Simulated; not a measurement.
System: MoW.

How it was computed, with an electronic-structure code: a formula put on the sites of a structure type, uncorrected energy per atom over the elements' standard states (H N O F Cl as gases), plane-wave PAW DFT, cell and atoms relaxed at 0 K and 0 GPa, spin start parallel or as listed, metals to 4 meV/atom. Level: PBE, no spin polarisation.

wave cutoff 420 eV.

The names give the starting types; a cell can relax into another structure.

Predict the formation energy of each starting structure type. The cases: FeSi (B20); CuAu (L1_0); AuCd (B19).

The same space group, volume and energy are reached by AuCd (B19) and CuAu (L1_0) (No. 221). The lowest are CuAu (L1_0) and AuCd (B19), which are equal within what the calculation resolves; FeSi (B20) is 0.379 eV/atom higher. In rising order: CuAu (L1_0) (−0.008), AuCd (B19) (−0.008), FeSi (B20) (0.371), in eV/atom. The volume per atom, in Å³, is 16.47 for FeSi (B20), 15.95 for CuAu (L1_0) and 15.95 for AuCd (B19). The final space group number is 198 for FeSi (B20), 221 for CuAu (L1_0) and 221 for AuCd (B19).

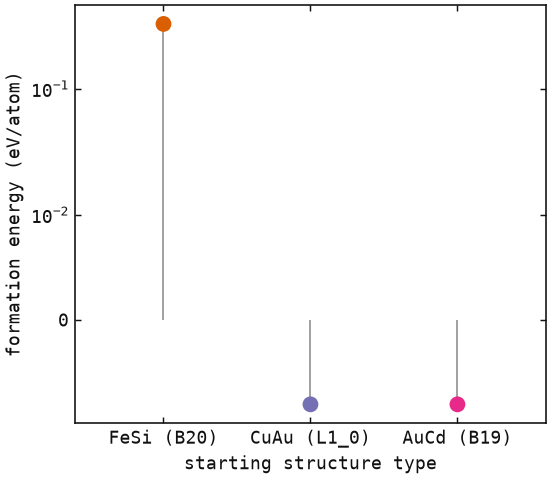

The energy axis is linear near zero and logarithmic beyond.

Cost: 3 timed runs behind this (PBE cell relaxation; inputs of 2 to 8 atoms) needed 15 to 87 s of wall time each, on one thread of Intel Xeon Platinum 8581C (Emerald Rapids). Launch command: `dft run input.yaml --threads 1 --pin off --max-ram 2560MiB --backend cpu --events-out ev --progress --plain --runs-dir out`. The hosts were shared with other jobs. The program was a development build.
